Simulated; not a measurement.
## Geometry relaxation of CaTlCl₃ (part 3 of 3)

Continued. System: CaTlCl₃ (P6₃/mmc, 10 atoms in the cell). Method: DFT, PBEsol, plane waves, PAW, no spin polarisation; cutoff 420 eV, 6×6×6 k-mesh, Fermi–Dirac smearing of 0.03 eV. The structure was built on a prototype by a generator; it need not be a known phase.

Geometry of the input (Å; fractional positions):
```
7.1762  0.0000  0.0000
-3.5881  6.2148  0.0000
0.0000  0.0000  6.3928
Ca 0.6667  0.3333  0.2500
Ca 0.3333  0.6667  0.7500
Tl 0.0000  0.0000  0.5000
Tl 0.0000  0.0000  0.0000
Cl 0.3258  0.1629  0.7500
Cl 0.6742  0.8371  0.2500
Cl 0.8371  0.1629  0.7500
Cl 0.1629  0.8371  0.2500
Cl 0.8371  0.6742  0.7500
Cl 0.1629  0.3258  0.2500
```

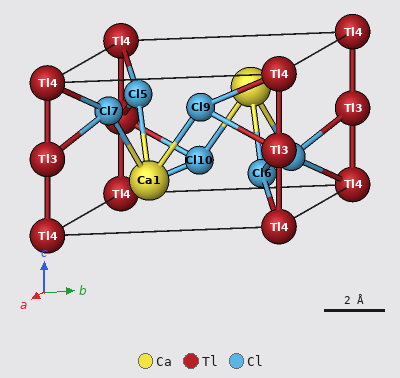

Fig. 1: The geometry at step 7 of the log (ball-and-stick view of the cell of the calculation, seen slightly off an axis; atoms are numbered from 1 in the order of the input).

```
basis re-selected at this cell: Δ(F+E_penalty+E_count) = -2.618e-5 eV, ΔP = +0.000 GPa vs the last step (what re-selecting the basis moved, of the pressure what is left beyond the Pulay correction that the steps carried, after the strain that the cell walked since its last selection, with what the two solves' SCF thresholds leave and, on support functions, any second-order correction that the steps lacked; it is no measure of the basis error at this ecutwfc). This SCF's stress stands 7.02e-3 GPa from its target on what of the cell is left free (relax.cell.stress_tol is 5.00e-2 GPa) and its largest allowed force component is 9.43e-4 eV/Å (relax.f_tol is 1.00e-2 eV/Å): within both
SCF converged after 4 iterations
Free energy (F): -32556.511443 eV
Harris-Foulkes:  -32556.511443 eV  (|F-HF|=1.46e-11)
Internal energy: -32556.510742 eV  (E = F + TS)
E sigma→0 (E₀):  -32556.511093 eV
Entropy (-TS):   -0.000701 eV (-0.070 meV/atom)
Fermi energy:    5.087288 eV
--- Per-component energies (eV) ---
  E_band       = -534.851110
  E_kinetic    = 2179.686411
  E_local      = -5662.085133  (includes V_loc(G=0)·N_el)
  E_nonlocal   = 941.120113
  E_hartree    = 2007.289436
  E_xc         = -1364.839640
  E_vxc        = -1352.391009  (∫ρ·V_xc dr)
  E_paw        = -25555.964037  (= ΣΔE_a)
  E_vpaw       = -655.761136  (= ΣTr[D̂ρ^β])
  E_aug_tail   = 0.000623  (compensation charges beyond the density's cutoff)
  E_ewald      = -5102.503228
  E_core_change = 0.784711  (= ΣΔE_core)
  E_smearing   = -0.000701  (= −TS)
  E_closure    = -0.000000  (closes the sum)
  Σ components = -32556.511443   (vs F -32556.511443, Δ=0.00e0)
--- Forces (eV/Å), atoms counted from 1 ---
  atom   1  Ca     0.00000000     0.00000000    -0.00000000
  atom   2  Ca    -0.00000000    -0.00000000     0.00000000
  atom   3  Tl     0.00000000     0.00000000     0.00000000
  atom   4  Tl     0.00000000    -0.00000000     0.00000000
  atom   5  Cl     0.00081686     0.00047161    -0.00000000
  atom   6  Cl    -0.00081686    -0.00047161     0.00000000
  atom   7  Cl    -0.00081686     0.00047161    -0.00000000
  atom   8  Cl     0.00081686    -0.00047161     0.00000000
  atom   9  Cl    -0.00000000    -0.00094323    -0.00000000
  atom  10  Cl     0.00000000     0.00094323     0.00000000
  max |Σ_I F_I| component: 6.94e-18 eV/Å
--- Stress (GPa, compression-positive) ---
       -0.007017       0.000000      -0.000000
        0.000000      -0.007017       0.000000
       -0.000000       0.000000      -0.001817
  P = ⅓ Tr σ = -0.0053 GPa (-0.053 kbar)
--- Relaxed structure (10 steps of the walk, 10 accepted, 2 SCFs on fresh bases) ---
  F+E_penalty+E_count = -32556.51144347 eV   max|allowed force component| = 9.432e-4 eV/Å   (the final SCF, on the basis selected at the relaxed cell)
  cell:  # Å, volume = 284.8505 Å³
    - [7.989575963617947, -3.213953512765263e-9, -1.924907180771307e-33]
    - [-3.994787979025608, 6.919175751565654, 1.2049290105699731e-33]
    - [-1.215926923497349e-33, 2.4942090738407155e-34, 5.1527487725020205]
  atoms:
    - { symbol: Ca, position: [0.6666666666666667, 0.33333333333333326, 0.25000000000000006] }
    - { symbol: Ca, position: [0.3333333333333333, 0.6666666666666665, 0.7500000000000002] }
    - { symbol: Tl, position: [2.0310050016465723e-18, 8.86236911064775e-19, 0.5000000000000001] }
    - { symbol: Tl, position: [2.031005001646571e-18, 8.862369110647747e-19, 3.511618375764869e-34] }
    - { symbol: Cl, position: [0.4022541345420567, 0.2011270672710283, 0.7500000000000002] }
    - { symbol: Cl, position: [0.5977458654579434, 0.7988729327289716, 0.25000000000000006] }
    - { symbol: Cl, position: [0.7988729327289719, 0.2011270672710283, 0.7500000000000002] }
    - { symbol: Cl, position: [0.20112706727102844, 0.7988729327289719, 0.25000000000000006] }
    - { symbol: Cl, position: [0.7988729327289719, 0.5977458654579435, 0.7500000000000002] }
    - { symbol: Cl, position: [0.20112706727102836, 0.4022541345420566, 0.25000000000000006] }
```

## Trajectory as extended XYZ (Å, eV, eV/Å), 10 of the 12 frames kept, from step=1 to step=12
```
10
Lattice="7.1762 0.0000 0.0000 -3.5881 6.2148 0.0000 0.0000 0.0000 6.3928" Properties=species:S:1:pos:R:3:forces:R:3 step=1 energy=-32550.71935 pressure_GPa=8.02
Ca    3.5881    2.0716    1.5982    0.0000   0.0000   0.0000
Ca    0.0000    4.1432    4.7946    0.0000   0.0000   0.0000
Tl    0.0000    0.0000    3.1964    0.0000   0.0000   0.0000
Tl    0.0000    0.0000    0.0000    0.0000   0.0000   0.0000
Cl    1.7533    1.0123    4.7946    2.9294   1.6913   0.0000
Cl    1.8348    5.2025    1.5982   -2.9294  -1.6913   0.0000
Cl    5.4229    1.0123    4.7946   -2.9294   1.6913   0.0000
Cl   -1.8348    5.2025    1.5982    2.9294  -1.6913   0.0000
Cl    3.5881    4.1902    4.7946    0.0000  -3.3826   0.0000
Cl    0.0000    2.0245    1.5982    0.0000   3.3826   0.0000
10
Lattice="7.2415 0.0000 0.0000 -3.6208 6.2714 0.0000 0.0000 0.0000 6.5207" Properties=species:S:1:pos:R:3:forces:R:3 step=2 energy=-32553.90484 pressure_GPa=1.83
Ca    3.6208    2.0905    1.6302    0.0000   0.0000   0.0000
Ca    0.0000    4.1809    4.8905    0.0000   0.0000   0.0000
Tl    0.0000    0.0000    3.2603    0.0000   0.0000   0.0000
Tl    0.0000    0.0000    0.0000    0.0000   0.0000   0.0000
Cl    1.9396    1.1198    4.8905    1.3025   0.7520   0.0000
Cl    1.6812    5.1515    1.6302   -1.3025  -0.7520   0.0000
Cl    5.3019    1.1198    4.8905   -1.3025   0.7520   0.0000
Cl   -1.6812    5.1515    1.6302    1.3025  -0.7520   0.0000
Cl    3.6208    4.0317    4.8905    0.0000  -1.5040   0.0000
Cl    0.0000    2.2397    1.6302    0.0000   1.5040   0.0000
10
Lattice="7.2660 0.0000 0.0000 -3.6330 6.2926 0.0000 0.0000 0.0000 6.2800" Properties=species:S:1:pos:R:3:forces:R:3 step=3 energy=-32554.96034 pressure_GPa=0.19
Ca    3.6330    2.0975    1.5700    0.0000   0.0000   0.0000
Ca    0.0000    4.1950    4.7100    0.0000   0.0000   0.0000
Tl    0.0000    0.0000    3.1400    0.0000   0.0000   0.0000
Tl    0.0000    0.0000    0.0000    0.0000   0.0000   0.0000
Cl    2.1171    1.2223    4.7100    0.0257   0.0149   0.0000
Cl    1.5159    5.0703    1.5700   -0.0257  -0.0149   0.0000
Cl    5.1489    1.2223    4.7100   -0.0257   0.0149   0.0000
Cl   -1.5159    5.0703    1.5700    0.0257  -0.0149   0.0000
Cl    3.6330    3.8480    4.7100    0.0000  -0.0297   0.0000
Cl    0.0000    2.4446    1.5700    0.0000   0.0297   0.0000
10
Lattice="7.5639 0.0000 0.0000 -3.7820 6.5505 0.0000 0.0000 0.0000 5.6607" Properties=species:S:1:pos:R:3:forces:R:3 step=5 energy=-32555.90856 pressure_GPa=-0.09
Ca    3.7820    2.1835    1.4152    0.0000   0.0000   0.0000
Ca    0.0000    4.3670    4.2455    0.0000   0.0000   0.0000
Tl    0.0000    0.0000    2.8303    0.0000   0.0000   0.0000
Tl    0.0000    0.0000    0.0000    0.0000   0.0000   0.0000
Cl    2.2740    1.3129    4.2455   -0.2108  -0.1217   0.0000
Cl    1.5080    5.2377    1.4152    0.2108   0.1217   0.0000
Cl    5.2899    1.3129    4.2455    0.2108  -0.1217   0.0000
Cl   -1.5080    5.2377    1.4152   -0.2108   0.1217   0.0000
Cl    3.7820    3.9248    4.2455    0.0000   0.2434   0.0000
Cl    0.0000    2.6258    1.4152    0.0000  -0.2434   0.0000
10
Lattice="7.7324 0.0000 0.0000 -3.8662 6.6964 0.0000 0.0000 0.0000 5.3478" Properties=species:S:1:pos:R:3:forces:R:3 step=6 energy=-32556.35151 pressure_GPa=0.48
Ca    3.8662    2.2321    1.3370    0.0000   0.0000   0.0000
Ca    0.0000    4.4643    4.0109    0.0000   0.0000   0.0000
Tl    0.0000    0.0000    2.6739    0.0000   0.0000   0.0000
Tl    0.0000    0.0000    0.0000    0.0000   0.0000   0.0000
Cl    2.3220    1.3406    4.0109    0.0121   0.0070   0.0000
Cl    1.5441    5.3558    1.3370   -0.0121  -0.0070   0.0000
Cl    5.4103    1.3406    4.0109   -0.0121   0.0070   0.0000
Cl   -1.5441    5.3558    1.3370    0.0121  -0.0070   0.0000
Cl    3.8662    4.0152    4.0109    0.0000  -0.0140   0.0000
Cl    0.0000    2.6813    1.3370    0.0000   0.0140   0.0000
10
Lattice="7.9339 0.0000 0.0000 -3.9670 6.8710 0.0000 0.0000 0.0000 5.2138" Properties=species:S:1:pos:R:3:forces:R:3 step=7 energy=-32556.49430 pressure_GPa=-0.14
Ca    3.9670    2.2903    1.3034    0.0000   0.0000   0.0000
Ca    0.0000    4.5807    3.9103    0.0000   0.0000   0.0000
Tl    0.0000    0.0000    2.6069    0.0000   0.0000   0.0000
Tl    0.0000    0.0000    0.0000    0.0000   0.0000   0.0000
Cl    2.3922    1.3811    3.9103   -0.0122  -0.0070   0.0000
Cl    1.5748    5.4899    1.3034    0.0122   0.0070   0.0000
Cl    5.5418    1.3811    3.9103    0.0122  -0.0070   0.0000
Cl   -1.5748    5.4899    1.3034   -0.0122   0.0070   0.0000
Cl    3.9670    4.1088    3.9103    0.0000   0.0140   0.0000
Cl    0.0000    2.7622    1.3034    0.0000  -0.0140   0.0000
10
Lattice="7.9583 0.0000 0.0000 -3.9791 6.8921 0.0000 0.0000 0.0000 5.1756" Properties=species:S:1:pos:R:3:forces:R:3 step=8 energy=-32556.50343 pressure_GPa=0.00
Ca    3.9791    2.2974    1.2939    0.0000   0.0000   0.0000
Ca    0.0000    4.5947    3.8817    0.0000   0.0000   0.0000
Tl    0.0000    0.0000    2.5878    0.0000   0.0000   0.0000
Tl    0.0000    0.0000    0.0000    0.0000   0.0000   0.0000
Cl    2.3985    1.3848    3.8817    0.0121   0.0070   0.0000
Cl    1.5806    5.5073    1.2939   -0.0121  -0.0070   0.0000
Cl    5.5598    1.3848    3.8817   -0.0121   0.0070   0.0000
Cl   -1.5806    5.5073    1.2939    0.0121  -0.0070   0.0000
Cl    3.9791    4.1225    3.8817    0.0000  -0.0139   0.0000
Cl    0.0000    2.7696    1.2939    0.0000   0.0139   0.0000
10
Lattice="7.9811 0.0000 0.0000 -3.9906 6.9119 0.0000 0.0000 0.0000 5.1556" Properties=species:S:1:pos:R:3:forces:R:3 step=10 energy=-32556.51134 pressure_GPa=0.03
Ca    3.9906    2.3040    1.2889    0.0000   0.0000   0.0000
Ca    0.0000    4.6079    3.8667    0.0000   0.0000   0.0000
Tl    0.0000    0.0000    2.5778    0.0000   0.0000   0.0000
Tl    0.0000    0.0000    0.0000    0.0000   0.0000   0.0000
Cl    2.4079    1.3902    3.8667   -0.0003  -0.0001   0.0000
Cl    1.5827    5.5217    1.2889    0.0003   0.0001   0.0000
Cl    5.5733    1.3902    3.8667    0.0003  -0.0001   0.0000
Cl   -1.5827    5.5217    1.2889   -0.0003   0.0001   0.0000
Cl    3.9906    4.1315    3.8667    0.0000   0.0003   0.0000
Cl    0.0000    2.7803    1.2889    0.0000  -0.0003   0.0000
10
Lattice="7.9896 0.0000 0.0000 -3.9948 6.9192 0.0000 0.0000 0.0000 5.1527" Properties=species:S:1:pos:R:3:forces:R:3 step=11 energy=-32556.51142 pressure_GPa=-0.01
Ca    3.9948    2.3064    1.2882    0.0000   0.0000   0.0000
Ca    0.0000    4.6128    3.8646    0.0000   0.0000   0.0000
Tl    0.0000    0.0000    2.5764    0.0000   0.0000   0.0000
Tl    0.0000    0.0000    0.0000    0.0000   0.0000   0.0000
Cl    2.4104    1.3916    3.8646    0.0008   0.0005   0.0000
Cl    1.5844    5.5275    1.2882   -0.0008  -0.0005   0.0000
Cl    5.5792    1.3916    3.8646   -0.0008   0.0005   0.0000
Cl   -1.5844    5.5275    1.2882    0.0008  -0.0005   0.0000
Cl    3.9948    4.1359    3.8646    0.0000  -0.0009   0.0000
Cl    0.0000    2.7833    1.2882    0.0000   0.0009   0.0000
10
Lattice="7.9896 0.0000 0.0000 -3.9948 6.9192 0.0000 0.0000 0.0000 5.1527" Properties=species:S:1:pos:R:3:forces:R:3 step=12 energy=-32556.51144 pressure_GPa=-0.01
Ca    3.9948    2.3064    1.2882    0.0000   0.0000   0.0000
Ca    0.0000    4.6128    3.8646    0.0000   0.0000   0.0000
Tl    0.0000    0.0000    2.5764    0.0000   0.0000   0.0000
Tl    0.0000    0.0000    0.0000    0.0000   0.0000   0.0000
Cl    2.4104    1.3916    3.8646    0.0008   0.0005   0.0000
Cl    1.5844    5.5275    1.2882   -0.0008  -0.0005   0.0000
Cl    5.5792    1.3916    3.8646   -0.0008   0.0005   0.0000
Cl   -1.5844    5.5275    1.2882    0.0008  -0.0005   0.0000
Cl    3.9948    4.1359    3.8646    0.0000  -0.0009   0.0000
Cl    0.0000    2.7833    1.2882    0.0000   0.0009   0.0000
```

## Results in brief

```tsv
quantity	value
outcome	converged
space group (tolerance 0.01 Å)	P6₃/mmc (194)
electrons treated	88
free energy	−32556.5114 eV
Fermi energy	5.087 eV
pressure	−0.01 GPa
final volume	284.85 Å³
largest force (length of the vector) at the end	0.001 eV/Å
final cell	a = 7.990 Å, b = 7.990 Å, c = 5.153 Å, α = 90.00°, β = 90.00°, γ = 120.00°
hardware	4 threads of Intel Xeon @ 2.50GHz (Skylake/Cascade Lake), 189 GiB of memory available, shared host
wall time	4.3 min (CPU time 9.7 min)
peak memory	0.92 GiB
```

Spin–orbit coupling is left out, which matters for Tl.
